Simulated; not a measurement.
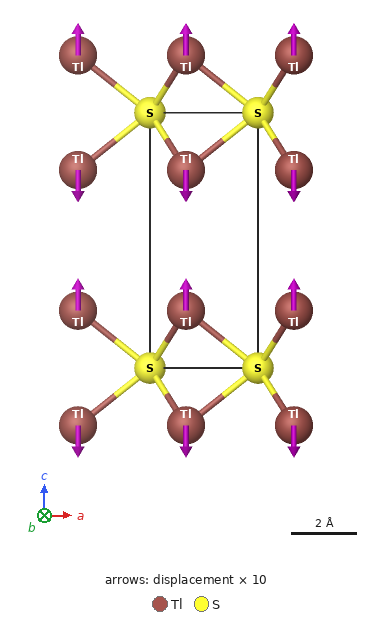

A relaxation of solid Tl2S (built on the Te2Mo-187 type type). The starting structure is drawn; purple arrows show the displacements (the part carried along by the change of the cell is left out), 10 times their true length.

Style: ball-and-stick. Shown: the cell of the calculation, along the b axis.

Theory: DFT, r2SCAN+rVV10, plane waves, PAW. Set-up: plane-wave cutoff 500 eV; k-point mesh 12 × 12 × 4; occupations fermi dirac; smearing width 0.03 eV; no spin polarisation; cell and atoms relaxed; force threshold 0.01 eV/Å; at most 120 steps.

What did the optimiser do to the structure, and how much energy did it gain?

The largest moves relative to the cell, 0.10 Å, are those of Tl atoms. S stays in place. The volume changes by −4.3 %, with a = b 3.896 → 3.905 Å (+0.2 %), c 7.979 → 7.600 Å (−4.8 %). Some distances before and after: S–Tl 2.875 → 2.890 Å. The space group stays P-6m2 (No. 187). After 3 accepted moves (4 points after the start) the energy has fallen by 6.2 meV per atom. The largest force component goes from 0.2 to 0.0096 eV/Å. Pressure: 0.32 GPa at the start and 0.01 GPa at the end. At 1 point the geometry stayed and the basis and grid were re-selected for the new cell (energy shift of 0.1 meV per atom at most each time).

Time and hardware: the r2SCAN+rVV10 relaxation behind this (3 atoms in its input) took 62 s of wall time on 2 threads of AMD EPYC 7R13 (Zen 3), with a peak memory of 0.73 GiB. Command: `dft run input.yaml --threads 2 --pin off --max-ram 29491MiB --backend cpu --events-out ev --progress --plain --runs-dir out`. The host was shared, and the program was a development build.
